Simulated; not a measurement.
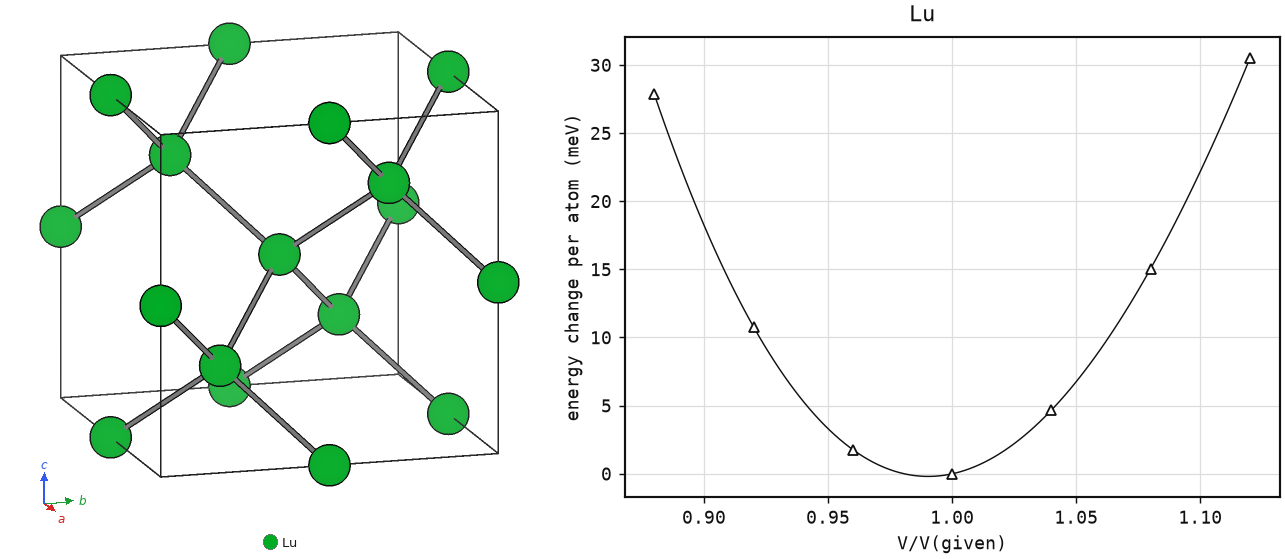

The picture above shows the energy change per atom against V/V(given) for Lu, space group Fd-3m (No. 227). The conventional cell is drawn beside the plot.

Structure:
```yaml
crystal:
  lattice:
    - [0.00000, 3.78596, 3.78596]
    - [3.78596, 0.00000, 3.78596]
    - [3.78596, 3.78596, 0.00000]
  atoms:
    - { symbol: Lu, position: [0.12500, 0.12500, 0.12500] }
    - { symbol: Lu, position: [0.87500, 0.87500, 0.87500] }
```

Computed with an electronic-structure code: plane-wave DFT, scalar-relativistic PAW made under PBE with cores redone for the functional, no dispersion; the given relaxed cell is scaled uniformly, energy at zero smearing counts from the unscaled cell, pressure at the given Fermi-Dirac smearing is positive in compression. Level: RPBE, no spin polarisation.

wave cutoff 420 eV; smearing width 0.1 eV; k mesh 8×8×8.

V(given) is 54.27 Å³/atom.

From this curve and the settings, what does the calculation give for the pressure at the same points?

The pressure falls from 1.68 GPa at V/V(given) 0.88 to −1.14 GPa at 1.12, and changes sign near 1.00.

| V/V(given) | pressure (GPa) |
| --- | --- |
| 0.88 | 1.68 |
| 0.92 | 1.06 |
| 0.96 | 0.50 |
| 1.00 | 0.00 |
| 1.04 | −0.43 |
| 1.08 | −0.82 |
| 1.12 | −1.14 |

Cost: 7 timed runs behind this (RPBE equation of state; inputs of 2 atoms) took 3.2 to 5.9 s of wall time each (median 4.2 s), on 2 threads (processor not recorded). The program was a development build.
